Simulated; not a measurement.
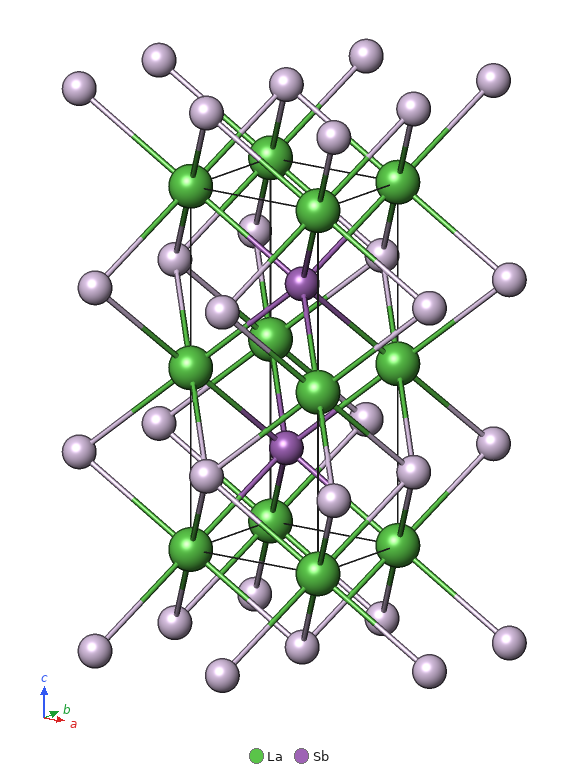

A ball-and-stick rendering, viewed slightly off an axis. The conventional unit cell is outlined; an atom on or near a face, edge or corner is repeated at each equivalent position. The first bonded neighbours in the surrounding cells are also shown, in fainter colours.

LaSb, nickel arsenide (NiAs) type, space group P6_3/mmc (No. 194), a = 4.572 Å, b = 4.572 Å, c = 8.037 Å, α = 90.00°, β = 90.00°, γ = 120.00°. The structure comes from a structure type filled with these elements by a generator (whether the compound takes this form wasn't checked). Earlier steps of the study, as a rule a relaxation of our own, may have changed the cell and positions, so they can lie some per cent off the listed ones. The program was used for an electronic-structure calculation on it.

This one geometry was computed with an electronic-structure code (DFT, plane waves, PAW) at five levels of theory: PBE with spin-orbit coupling, PBEsol, LDA, PBE and r2SCAN.

> Which level gives the highest pressure at this volume, and what does that say about its equilibrium volume?

Highest: PBE with spin-orbit coupling (-0.1 GPa), PBE (0.0 GPa) and r2SCAN (0.1 GPa), which points to the largest equilibrium volume. Lowest, with the smallest volume: LDA (-3.4 GPa). Levels within 0.5 GPa of each other can't be told apart.

> How does the band gap change with the level of theory?

All levels give a metal.

> Collect the results in a table.

| level | cutoff (eV) | k-mesh of the run's cell | gap (eV) | pressure (GPa) |
| --- | --- | --- | --- | --- |
| PBE with spin-orbit coupling | 420 | 8×8×4 | metal | -0.1 |
| PBEsol | 420 | 8×8×4 | metal | -2.2 |
| LDA | 420 | 8×8×4 | metal | -3.4 |
| PBE | 420 | 8×8×4 | metal | 0.0 |
| r2SCAN | 500 | 8×8×4 | metal | 0.1 |

Gaps are taken on the k-mesh, the band path or extra points of each run.

Wall times with 4 atoms in the input: PBEsol single point, 6.5 s; LDA single point, 6.8 s; r2SCAN single point, 15 s; PBE single point, 37 s; PBE single point with spin-orbit coupling, 60 s. They ran on 2 threads of Arm Neoverse V2. Launch command: `dft run input.yaml --threads 2 --pin off --max-ram 2662MiB --backend cpu --events-out ev --progress --plain --runs-dir out`. Each time covers all that its run computed. The hosts were shared, and the program was a development build.
